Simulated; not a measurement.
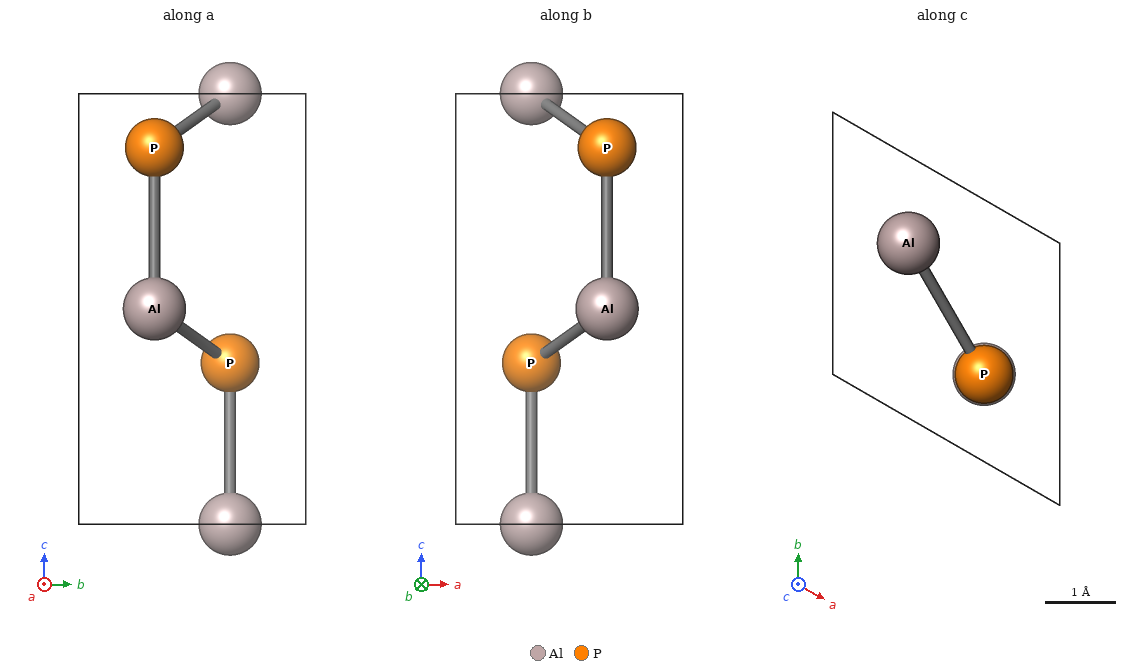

A ball-and-stick rendering, viewed along the a axis, along the b axis and along the c axis. One conventional unit cell is framed, with atoms on its boundary repeated.

Lattice parameters: a = 3.751 Å, b = 3.751 Å, c = 6.162 Å, α = 90.00°, β = 90.00°, γ = 120.00°. Put a along x and b in the xy plane.

Turn the picture into a POSCAR file.

```
Al P
1.0
     3.751    0.000    0.000
    -1.875    3.248    0.000
     0.000    0.000    6.162
Al P
2 2
Direct
  0.3333 0.6667 0.0003
  0.6667 0.3333 0.5003
  0.3333 0.6667 0.3747
  0.6667 0.3333 0.8747
```

Starting structure: a structure type filled with these elements by a generator (whether the compound takes this form wasn't checked). The cell was then strained or its atoms displaced on purpose. The program was used for an electronic-structure calculation on it.

The run behind this (4 atoms in its input) took 55 s of wall time on 2 threads of AMD EPYC 7R13 (Zen 3), with a peak memory of 1.2 GiB. The host was shared, and the program was a development build.
